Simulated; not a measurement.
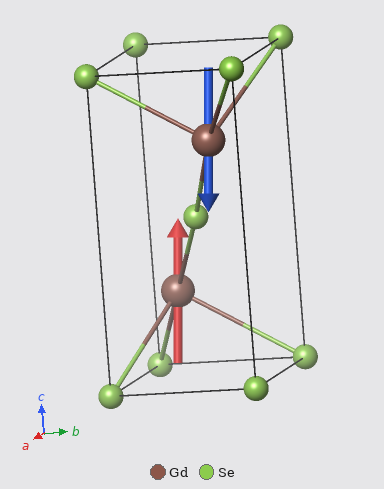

Ball-and-stick representation of a periodic structure, projected slightly off an axis. Lines trace the edges of the cell (the run's own, in a reduced setting). Arrows are the site magnetic moments above 0.25 μB (those induced on non-metal atoms are left out); longer means larger, and red and blue are up and down (without spin-orbit coupling the axis itself is arbitrary).

This is the state reached for GdSe. Method used: unnamed code, DFT PBE, scalar-relativistic, plane waves, PAW. It ran with an energy cutoff of 420 eV, k-points about 0.19 Å⁻¹ apart, Gaussian smearing of 0.05 eV, collinear spins.

Question: Classify the order and state the moments.

Answer: Antiferromagnetic (within this cell). Site moments: 1 Gd +6.8 μB and 1 Gd −6.8 μB. The net spin moment of the whole cell is 0.0 μB.

The model was built from a structure type known for this compound. The cell was then strained or its atoms displaced on purpose. A calculation with the program used it as input.

At this level of theory the cell isn't at rest (force components up to 0.7 eV/Å), so its distances can differ from those at equilibrium, the more so the softer the solid, and its magnetic state may change on relaxation.

Timing: a run of the PBE single point behind this (4 atoms in its input) took 60 s of wall time on 2 threads of Intel Xeon 6975P-C (Granite Rapids), with a peak memory of 1.2 GiB. The command was `dft run input.yaml --threads 2 --pin off --max-ram 3072MiB --backend cpu --events-out ev --progress --plain --runs-dir out`. The host was shared with other jobs. The program was a development build.
